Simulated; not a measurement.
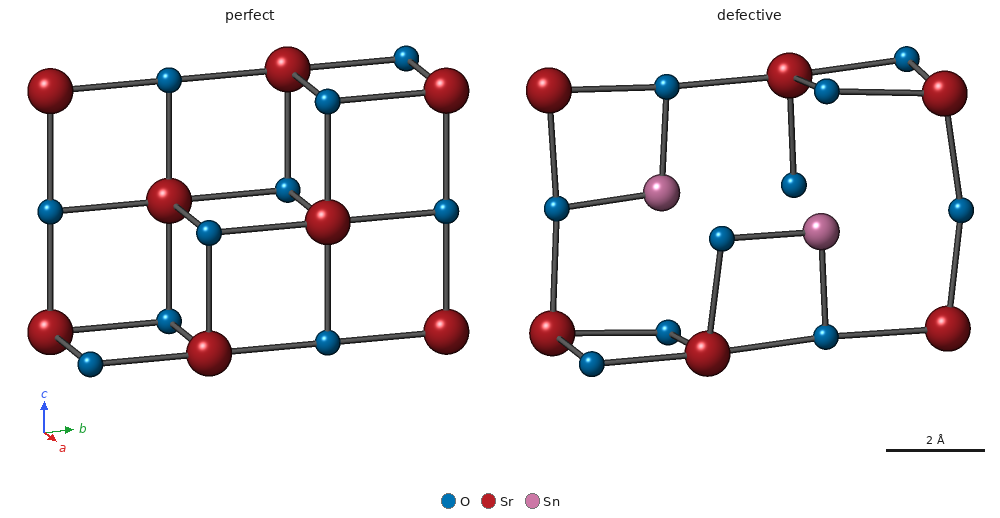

Left: perfect SrO. Right: the same region with a pair of point defects, after relaxing the atoms in a supercell of 64 sites. The picture is a ball-and-stick view of the atoms within 5.4 Å of one point, in a slice 3.4 Å thick across the line of sight, seen slightly off an axis.

Computed with DFT, PBEsol, PAW, plane waves. (plane-wave cutoff 420 eV; k-point mesh 1 × 1 × 1; mesh shifted by (0.25, 0.25, 0.25); no spin polarisation) Fermi-Dirac smearing of 0.01 eV. The axes drawn are those of the host's conventional cell.

> What kind of defect was made?

Two strontium atoms are replaced by tin, the two sites 3.6 Å apart.

The charge state of the cell is 0.

> How does the lattice respond?

One site: in the host the Sr atom has 6 O at 2.56 Å; the Sn atom ends with 3 O at 2.20 to 2.29 Å. The other site: in the host the Sr atom has 6 O at 2.56 Å; the Sn atom ends with 3 O at 2.21 to 2.31 Å. Of the host's atoms, an oxygen atom moves furthest from its site, by 0.38 Å. The Sn atom itself moves about 0.31 Å from where it was put, the exact value depending on how a shift of the host is counted. The Sn atom itself moves about 0.24 Å from where it was put, the exact value depending on how a shift of the host is counted.

Time and hardware: the PBEsol relaxation behind this (64 atoms in its input) took 12 s of wall time on one NVIDIA GB300 GPU, with 8 threads of Arm Neoverse V2. Command: `dft run in.yaml --threads 8 --pin off --max-ram 118750MiB --runs-dir r --events-out ev --progress --plain --backend cuda --devices 0,`. The machine was shared, so the time is rough. The program was a development build.
